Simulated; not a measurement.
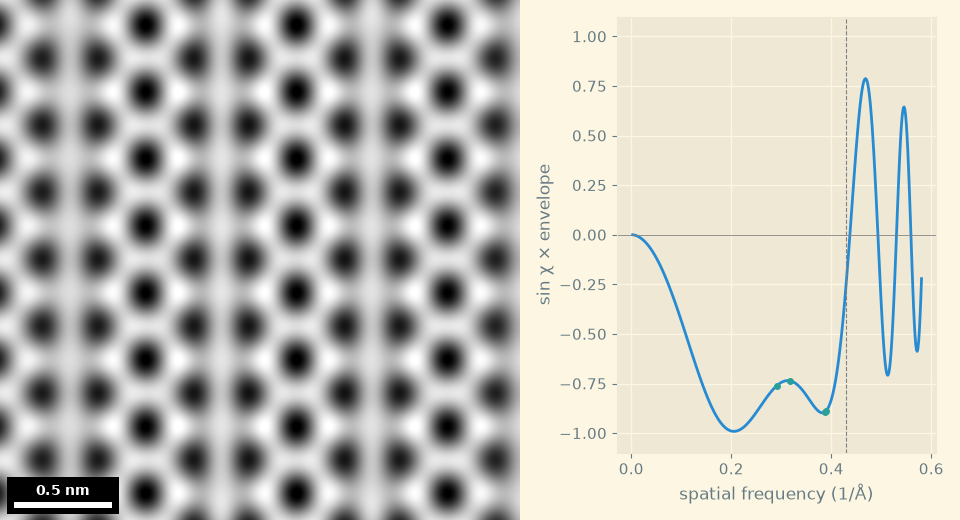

HRTEM-like image of Cs (P6/mmm, No. 191) along [102]. Simulated in the weak-phase-object approximation with neutral-atom potentials: 200 kV, Cs = 1.00 mm, defocus −601 Å (negative is underfocus), defocus spread 40 Å, aperture 0.43 1/Å. Structure used: the input geometry of a calculation; the starting structure was generated, so it need not be a known form of this composition.

The plot gives the contrast transfer function, the aperture (dashed) and the crystal's spatial frequencies that carry visible contrast (dots).

> What point resolution do these settings give, and which lattice spacings pass?

About 2.3 Å (0.66 |Cs|^(1/4) λ^(3/4) with λ = 0.0251 Å). The spacings that carry visible contrast are {111} at 3.44 Å, {201} at 3.14 Å, {300} at 2.59 Å, {211} at 2.57 Å.

> Do the atom columns appear dark or bright, and why?

Dark. With positive Cs and underfocus sin χ is negative over the pass band, so the strongest columns (Cs) come out darker than the background.

Run time: the calculation behind this (3 atoms in its input) needed 46 s of wall time on one thread of Intel Xeon Platinum 8259CL (Skylake/Cascade Lake). The host was shared with other jobs. The program was a development build.
